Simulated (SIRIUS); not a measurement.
Consider GaAs.

```
Ga As
1.0
     3.60640    0.00000    0.00000
    -1.80320    3.12324    0.00000
     0.00000    0.00000    3.57319
Ga As
1 1
Direct
  0.00000 0.00000 0.50000
  0.66667 0.33333 0.00000
```

Space group P-6m2; a cell that goes back to a database of computed crystals (as listed there, or changed since), not necessarily the ambient phase; a generated structure, not necessarily the stable one.

Theory: Kohn-Sham DFT of a periodic cell, PBE, all-electron FP-LAPW in SIRIUS.

Predict the electron density between the atoms.

Answer. Ga–As (2.74 Å): ρ at the midpoint is about 0.28 e/Å³.

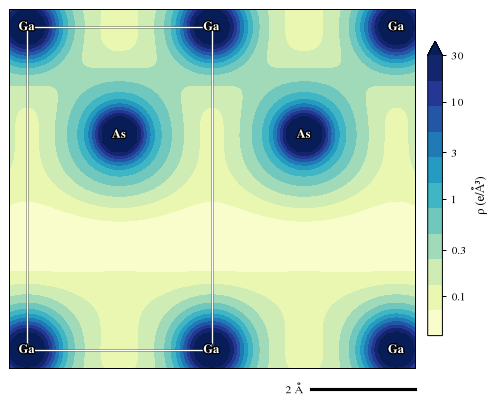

Computed electron density on the (110) plane of the conventional cell. 

Run time: the PBE single point behind this (2 atoms in its input) took 58 s (wall time) on one thread of Arm Neoverse V2. The host was shared with other jobs, which can slow a run.
